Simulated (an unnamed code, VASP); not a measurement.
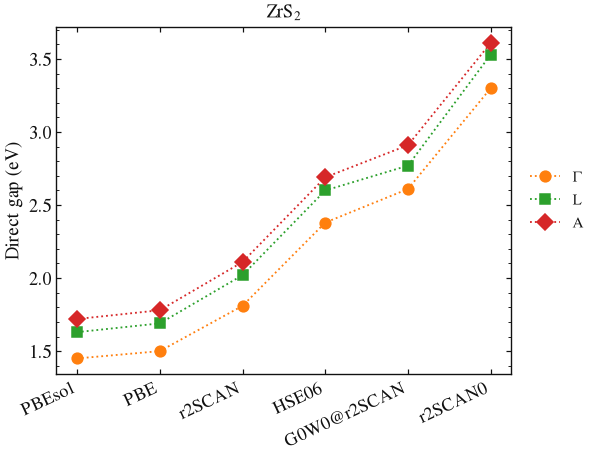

Direct gap at each named k point, by several methods on one cell of CdI2-type ZrS$_{2}$, space group P-3m1 (No. 164), 3 atoms in the cell, relaxed with r2SCAN+rVV10; a = 3.674 Å, c = 5.857 Å (hexagonal axes). All runs are without spin-orbit coupling and carry no moments. The smallest gap is indirect or lies off these points.

Does G0W0@r2SCAN open these direct gaps by one amount over r2SCAN?

The shifts are +0.80 eV at Γ, +0.75 eV at L and +0.80 eV at A, and at points that aren't plotted +0.75 eV (M) and +0.70 eV (H): over the named points that both runs hold, a spread of 0.10 eV on a mean of 0.76 eV, so one shift describes them well.

How do the methods rank at Γ?

From low to high: PBEsol 1.45, PBE 1.50, r2SCAN 1.81, HSE06 2.38, G0W0@r2SCAN 2.61, r2SCAN0 3.30 eV. Too close to rank are PBEsol against PBE (different programs, potentials and cutoffs).

| method | program | Γ (eV) | L (eV) | A (eV) |
| --- | --- | --- | --- | --- |
| PBEsol | VASP | 1.45 | 1.63 | 1.72 |
| PBE | unnamed code | 1.50 | 1.69 | 1.78 |
| r2SCAN | unnamed code | 1.81 | 2.02 | 2.11 |
| HSE06 | unnamed code | 2.38 | 2.60 | 2.69 |
| G0W0@r2SCAN | unnamed code | 2.61 | 2.77 | 2.91 |
| r2SCAN0 | unnamed code | 3.30 | 3.53 | 3.61 |

Settings. PBEsol: VASP PAW recommended PBE set, 12×12×4 k mesh, 520 eV cutoff, Gaussian smearing of 0.01 eV (VASP 6.6.1). PBE: unnamed-code PAW set, 12×12×4 k mesh, 420 eV cutoff, Fermi-Dirac smearing of 0.02 eV (unnamed code). r2SCAN: unnamed-code PAW set, 12×12×4 k mesh, 500 eV cutoff, fixed occupations (unnamed code). HSE06: unnamed-code PAW set, 6×6×4 k mesh, 420 eV cutoff, fixed occupations (unnamed code). G0W0@r2SCAN: r2SCAN, unnamed-code PAW set, 6×6×4 k mesh, 500 eV cutoff, fixed occupations (unnamed code), G0W0 with empty bands 375, screening cutoff 180 eV and frequency treatment contour deformation. r2SCAN0: unnamed-code PAW set, 6×6×4 k mesh, 500 eV cutoff, fixed occupations (unnamed code).

These are six of the 12 methods that were run on this cell. The runs come from different programs and meshes, which adds differences of its own. PBEsol, r2SCAN, HSE06, G0W0@r2SCAN and r2SCAN0: the PAW data sets were made with another functional. LDA, GGA and most meta-GGA functionals understate gaps. HSE06 and r2SCAN0: the k mesh is thin for exact exchange. G0W0@r2SCAN: the k mesh is thin for GW. Over all k points computed the smallest gap is 0.81 eV in PBEsol, 0.88 eV in PBE, 1.18 eV in r2SCAN, 1.67 eV in HSE06, 1.91 eV in G0W0@r2SCAN and 2.57 eV in r2SCAN0. The GW values are at finite bands, cutoffs and mesh, short of the basis limit.

Wall times: PBE band structure in the unnamed code, 3.3 s on 2 threads; r2SCAN single point in the unnamed code, 6.3 s on 2 threads; r2SCAN0 single point in the unnamed code, 72 s on 4 threads; HSE06 single point in the unnamed code, 97 s on 2 threads. Between them, the runs used 1 to 4 threads of various AMD EPYC, Arm Neoverse and Intel Xeon processors, plus one NVIDIA H100 GPU for one of the runs. The hosts were shared, and the unnamed code was a development build.
